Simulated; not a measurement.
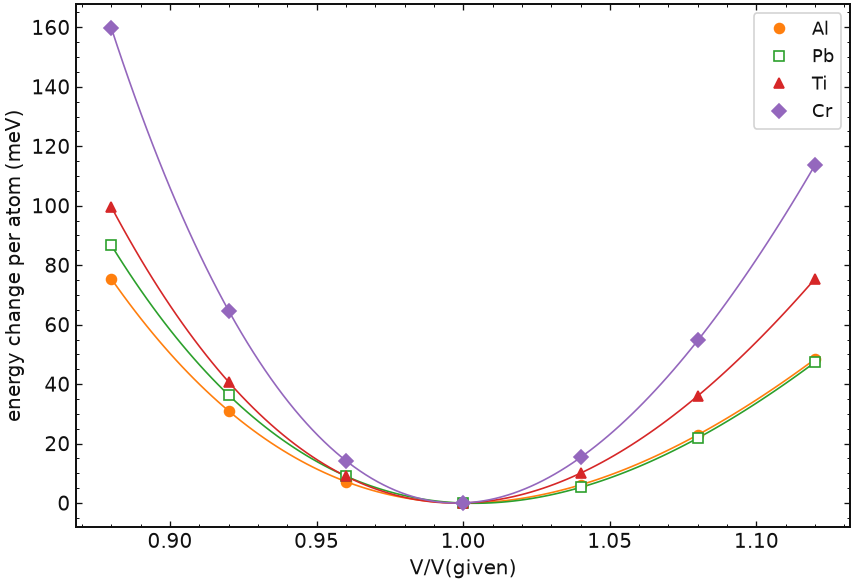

Plotted: energy change per atom against V/V(given), with one curve for each element, for Al, Cr, Pb and Ti (all in space group Fm-3m (No. 225)).

Method: plane-wave DFT, scalar-relativistic PAW made under PBE with cores redone for the functional, no dispersion; the given relaxed cell is scaled uniformly, energy at zero smearing counts from the unscaled cell, pressure at the given Fermi-Dirac smearing is positive in compression. Level: PBEsol, no spin polarisation.

```csv
setting,value
wave cutoff,420 eV
smearing width,0.1 eV
```

Settings that differ: Al: k mesh 22×22×22; Pb: k mesh 18×18×18; Ti: k mesh 22×22×22; Cr: k mesh 25×25×25; V(given) differs: Al 16.18 Å³/atom, Pb 29.90 Å³/atom, Ti 16.71 Å³/atom, Cr 11.48 Å³/atom.

Give the values behind the plot as a table.

Al:
```json
{"V/V(given)": "0.88", "energy change per atom (meV)": "75.41"}
{"V/V(given)": "0.92", "energy change per atom (meV)": "30.99"}
{"V/V(given)": "0.96", "energy change per atom (meV)": "7.23"}
{"V/V(given)": "1.00", "energy change per atom (meV)": "0.00"}
{"V/V(given)": "1.04", "energy change per atom (meV)": "6.10"}
{"V/V(given)": "1.08", "energy change per atom (meV)": "22.95"}
{"V/V(given)": "1.12", "energy change per atom (meV)": "48.42"}
```

Pb:
```json
{"V/V(given)": "0.88", "energy change per atom (meV)": "86.71"}
{"V/V(given)": "0.92", "energy change per atom (meV)": "36.32"}
{"V/V(given)": "0.96", "energy change per atom (meV)": "9.06"}
{"V/V(given)": "1.00", "energy change per atom (meV)": "0.00"}
{"V/V(given)": "1.04", "energy change per atom (meV)": "5.26"}
{"V/V(given)": "1.08", "energy change per atom (meV)": "21.83"}
{"V/V(given)": "1.12", "energy change per atom (meV)": "47.39"}
```

Ti:
```json
{"V/V(given)": "0.88", "energy change per atom (meV)": "99.58"}
{"V/V(given)": "0.92", "energy change per atom (meV)": "40.74"}
{"V/V(given)": "0.96", "energy change per atom (meV)": "9.01"}
{"V/V(given)": "1.00", "energy change per atom (meV)": "0.00"}
{"V/V(given)": "1.04", "energy change per atom (meV)": "10.04"}
{"V/V(given)": "1.08", "energy change per atom (meV)": "36.06"}
{"V/V(given)": "1.12", "energy change per atom (meV)": "75.44"}
```

Cr:
```json
{"V/V(given)": "0.88", "energy change per atom (meV)": "160"}
{"V/V(given)": "0.92", "energy change per atom (meV)": "65"}
{"V/V(given)": "0.96", "energy change per atom (meV)": "14"}
{"V/V(given)": "1.00", "energy change per atom (meV)": "0"}
{"V/V(given)": "1.04", "energy change per atom (meV)": "15"}
{"V/V(given)": "1.08", "energy change per atom (meV)": "55"}
{"V/V(given)": "1.12", "energy change per atom (meV)": "114"}
```

Note: held non-magnetic: a magnetic state may lie lower (Cr).

Cost: 28 timed runs behind this (PBEsol equation of state) took 0.38 to 3.3 s of wall time each (median 1.8 s), on 2 to 4 threads (processor not recorded). The program was a development build.
